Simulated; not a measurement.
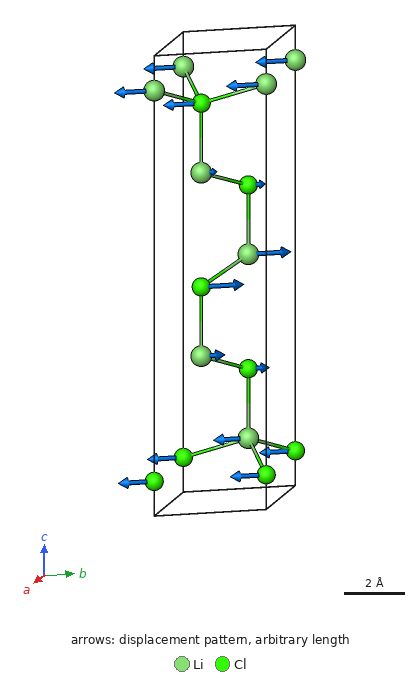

The lowest optical mode of a crystal of LiCl (a generated structure), space group P3m1 (No. 156), at the zone centre. Displacements are drawn as blue arrows; their common scale and sign are arbitrary. The picture is a ball-and-stick view of the cell of the calculation, seen slightly off an axis.

Computed with DFT PBE, scalar-relativistic, plane waves, PAW.

The input:
```yaml
crystal:
  lattice:
    - [3.9098841894, 0.0, 0.0]
    - [-1.9549420947, 3.3860590339, 0.0]
    - [0.0, 0.0, 15.8504879848]
  atoms:
    - { symbol: Li, position: [0.3333333333, 0.6666666667, 0.1248612431] }
    - { symbol: Li, position: [0.3333333333, 0.6666666667, 0.5245370395] }
    - { symbol: Li, position: [0.6666666667, 0.3333333333, 0.7238274078] }
    - { symbol: Li, position: [0.0, 0.0, 0.9243938619] }
    - { symbol: Li, position: [0.6666666667, 0.3333333333, 0.3253310939] }
    - { symbol: Cl, position: [0.3333333333, 0.6666666667, 0.6750917209] }
    - { symbol: Cl, position: [0.0, 0.0, 0.075381134] }
    - { symbol: Cl, position: [0.6666666667, 0.3333333333, 0.8748981494] }
    - { symbol: Cl, position: [0.3333333333, 0.6666666667, 0.2758624449] }
    - { symbol: Cl, position: [0.6666666667, 0.3333333333, 0.4758159048] }
basis:
  ecutwfc: 420
kpoints:
  mp_grid: { grid: [6, 6, 2] }
hamiltonian:
  xc: pbe
scf:
  occupations: { method: fixed }
output:
  eigenvalues: true
phonons:
  method: dfpt
  dielectric: true
  rigid_motions: translations
  eigenvectors: true
  qmesh: [2, 2, 1]
  temperatures: { t_max: 1000, t_step: 100 }
  qpath:
    path:
      - [[0.0, 0.0, 0.0], [0.5, 0.0, 0.0], [0.33333333, 0.33333333, 0.0], [0.0, 0.0, 0.0], [0.0, 0.0, 0.5], [0.5, 0.0, 0.5], [0.33333333, 0.33333333, 0.5], [0.0, 0.0, 0.5]]
      - [[0.5, 0.0, 0.5], [0.5, 0.0, 0.0]]
      - [[0.33333333, 0.33333333, 0.5], [0.33333333, 0.33333333, 0.0]]
    npoints: 8
```

Command:
```bash
dft run input.yaml --threads 1 --pin off --max-ram 2560MiB --backend cpu --events-out ev --progress --plain --runs-dir out
```

Frequencies are those without the non-analytic (LO–TO) term.

Is this crystal at a minimum with respect to the drawn distortion?

Yes: this softest mode has a real frequency, and so have all others here. That speaks for this wave vector alone: the rest of the zone isn't judged here. This is the E mode (doubly degenerate; one member of the set is drawn) at 43 cm⁻¹, the lowest optical level, infrared- and Raman-active by symmetry. All motion is along b; atoms of one kind move against one another, with no net shift of any sublattice; it mainly bends the Cl–Li bonds; the kinetic energy is shared as Cl 84 %, Li 16 %.

Time and hardware: the PBE phonon run behind this took 21 min on one thread of Arm Neoverse V1, with a peak memory of 1.1 GiB. The host was shared, so the time is rough. The program was a development build.
